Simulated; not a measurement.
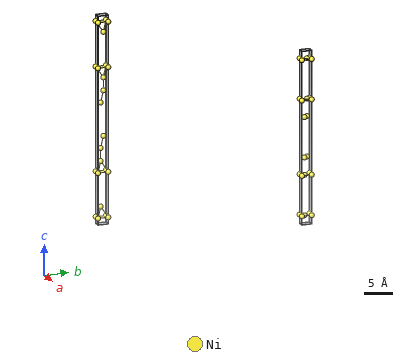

Two geometries of solid Ni (built on the C_166 type) (coarse preliminary run), drawn at one scale. One is the start of a relaxation, the other its converged end. The picture is a ball-and-stick view of the conventional cell (3 times the calculation's cell), seen slightly off an axis. Lengths and directions refer to the drawn axes.

These are results of DFT PBE, scalar-relativistic, plane waves, PAW, not measurements. Settings: plane-wave cutoff 420 eV; k-point mesh 9 × 9 × 9; occupations gaussian; smearing width 0.1 eV; collinear spin; cell and atoms relaxed; force threshold 0.04 eV/Å; at most 70 steps.

Which one is relaxed?

The left one is the relaxed one. Case: C type (R-3m, No. 166). After 18 accepted moves (21 points after the start) the energy has fallen by 92.484 eV per cell of the calculation. The largest force component goes from 1.1 to 0.0073 eV/Å. Pressure: 527.36 GPa at the start and 0.12 GPa at the end. The line search rejected the trial step at point 15 of the run, counted from 0. The SCF was repeated twice at an unchanged geometry on a basis and grid sized afresh for the cell, which shifted the energy by 0.224 eV per cell of the calculation at most. The largest moves relative to the cell, 1.29 Å, are those of Ni atoms. The volume changes by +32.1 %, with a = b 2.324 → 2.435 Å (+4.8 %), c 31.597 → 38.014 Å (+20.3 %). Among the contacts that change: Ni–Ni 1.342 → 2.460 Å, Ni–Ni 3.160 → 2.371 Å, Ni–Ni 2.324 → 2.435 Å. New near contacts form: Ni–Ni (3.16 → 2.37 Å). The space group stays R-3m (No. 166).

Timing: the PBE cell relaxation behind this (4 atoms in its input) needed 4 min of wall time on 4 threads (processor not recorded). The program was a development build.
